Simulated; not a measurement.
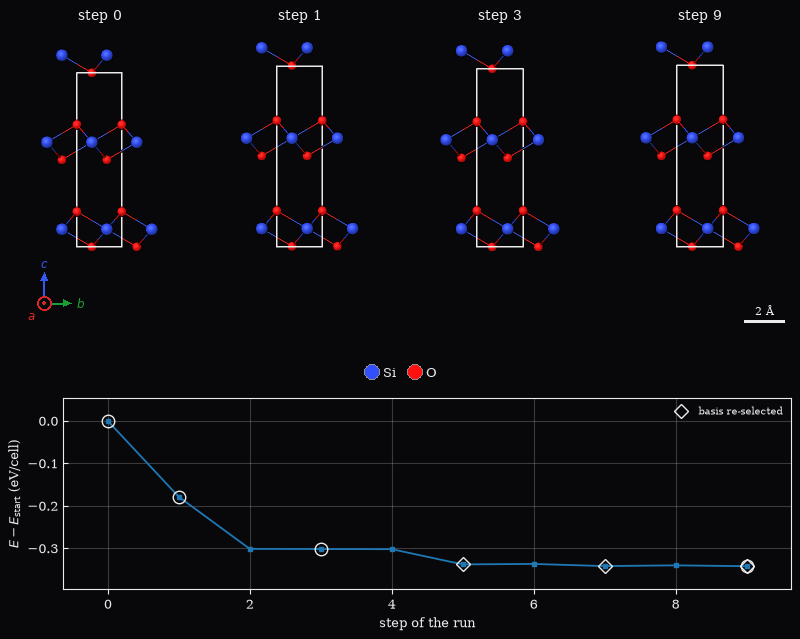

Frames of a relaxation of a crystal of SiO2 (a generated structure, set up in P6_3mc) (coarse preliminary run), marked on the history of the run. The picture is a ball-and-stick view of the cell of the calculation, seen along the a axis.

Method: DFT PBE+D3(BJ), scalar-relativistic, plane waves, PAW. Settings: plane-wave cutoff 420 eV; k-point mesh 6 × 6 × 2; occupations gaussian; smearing width 0.1 eV; no spin polarisation; cell and atoms relaxed; force threshold 0.04 eV/Å; at most 70 steps.

What happens along the run?

Over 6 accepted moves (9 points after the start) the energy falls by 0.342 eV per cell of the calculation. Largest force component: 1.5 eV/Å at the start, 0.0002 eV/Å at the end. The pressure goes from 24.60 to 0.04 GPa. The SCF was repeated 3 times at an unchanged geometry on a basis and grid sized afresh for the cell, which shifted the energy by 35.8 meV per cell of the calculation at most. The largest moves relative to the cell, 0.009 Å, are those of O atoms. Si stays in place. The drawn cell changes as follows: a = b 2.612 → 2.687 Å (+2.9 %), c 8.764 → 9.137 Å (+4.3 %); the volume changes by +10.3 %. Some distances before and after: O–Si 1.749 → 1.801 Å. The space group stays P6_3mc (No. 186). Energy changes below include the shifts from bases selected anew. From step 0 to 1: O atoms move most (0.03 Å), volume +6.2 %, energy −0.179 eV per cell of the calculation. From step 1 to 3: O atoms move most (0.03 Å), volume +1.8 %, energy −0.123 eV per cell of the calculation. From step 3 to 9: volume +2.1 %, energy −40.4 meV per cell of the calculation.

```tsv
step	E − E(0), meV/atom	largest force component, eV/Å	pressure, GPa	volume, Å³/atom	note
0	0.00	1.5094	24.60	8.633	
1	-29.78	1.0499	13.36	9.166	
2	-50.17	0.1372	0.65	9.286	
3	-50.24	0.0476	0.03	9.331	
4	-50.29	0.0008	-0.02	9.329	
5	-56.25	0.0071	1.11	9.329	same geometry, new basis
6	-56.08	0.0061	0.23	9.450	
7	-56.92	0.0055	0.29	9.450	same geometry, new basis
8	-56.63	0.0004	0.01	9.524	
9	-56.98	0.0002	0.04	9.524	same geometry, new basis
```

Timing: the PBE+D3(BJ) cell relaxation behind this (6 atoms in its input) took 13 s of wall time on one thread of Intel Xeon Platinum 8488C (Sapphire Rapids), with a peak memory of 0.38 GiB. Command: `dft run input.yaml --threads 1 --pin off --max-ram 2560MiB --backend cpu --events-out ev --progress --plain --runs-dir out`. The host was shared, so the time is rough. The program was a development build.
